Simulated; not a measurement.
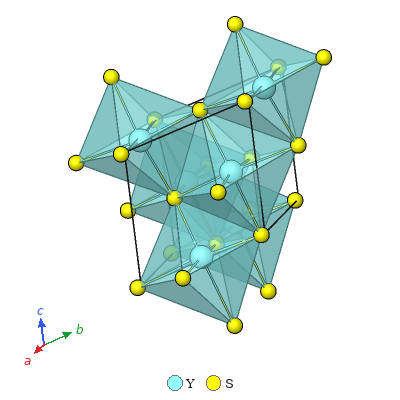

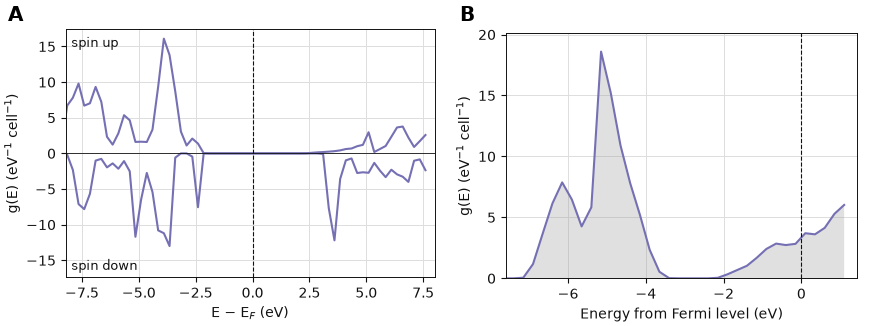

The first picture shows a structure, the second two computed total densities of states of different materials (energies from the Fermi level, put mid-gap where there is a gap). The structure was calculated with DFT with PBE, PAW plane waves, no spin polarisation.

**Which plot belongs to the structure shown?**

B. The structure is YS, space group P1, 8 atoms in the cell, and the calculation gives a metal. The other plot: A is CsFeF3, space group Pm-3m, 10 atoms in the cell (PBE+U, gap 4.4 eV).

Time and hardware: of two timed runs behind this (inputs of 8 to 10 atoms), the shorter took 96 s of wall time and the longer 1.8 min, on 2 threads (processor not recorded). The program was a development build.
